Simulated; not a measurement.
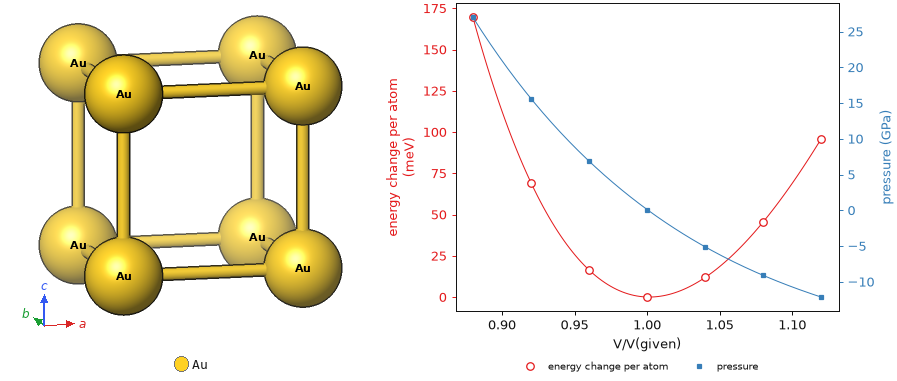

Computed with an electronic-structure code: plane-wave DFT, scalar-relativistic PAW made under PBE with cores redone for the functional, no dispersion; the given relaxed cell is scaled uniformly, energy at zero smearing counts from the unscaled cell, pressure at the given Fermi-Dirac smearing is positive in compression. Level: LDA, no spin polarisation.

| setting | value |
| --- | --- |
| wave cutoff | 420 eV |
| smearing width | 0.1 eV |
| k mesh | 13×13×13 |

Cell as given: a = 2.667 Å, b = 2.667 Å, c = 2.667 Å, α = 90.00°, β = 90.00°, γ = 90.00°; 1 atom.

Energy change per atom and pressure against V/V(given) for Au, space group Pm-3m (No. 221). The conventional cell is drawn beside the plot.

V(given) is 18.98 Å³/atom.

A third-order Birch–Murnaghan fit gives V0 = 19.01 Å³/atom, B0 = 147 GPa and B′ = 5.5. The energy change per atom is 170 meV at V/V(given) 0.88 and 96 meV at 1.12; the lowest computed point is at V/V(given) 1.00 (0 meV). The pressure falls from 26.99 GPa at V/V(given) 0.88 to −12.14 GPa at 1.12, and changes sign near 1.00.

One of the inputs:
```
crystal:
  lattice:
    - [2.631295106, 0.0, 0.0]
    - [0.0, 2.631295106, 0.0]
    - [0.0, 0.0, 2.631295106]
  atoms:
    - { symbol: Au, position: [0.0, 0.0, 0.0] }
hamiltonian:
  xc: lda
  pseudopotentials:
    kind: paw
    paw:
      Au: "pseudopotentials/Au.paw"
basis:
  ecutwfc: 420
  fft_grid_basis: typed
kpoints:
  mp_grid: { grid: [13, 13, 13], shift: [0, 0, 0] }
magnetization:
  spin_polarized: false
scf:
  occupations: { method: fermi_dirac, width: 0.1 }
  lower_state_search: "off"
output:
  stress: true
  write_density: true
  write_potential: true
  elf: true
  volumetric_format: npy
```

Command:
```bash
dft run input.yaml --threads 2 --pin off --max-ram 5120MiB --backend cpu --events-out ev --progress --plain --runs-dir out
```

Timing: 7 timed runs behind this took 0.71 to 1.2 s of wall time each (median 0.99 s), on 2 threads of Arm Neoverse V1. The hosts were shared, and the program was a development build.
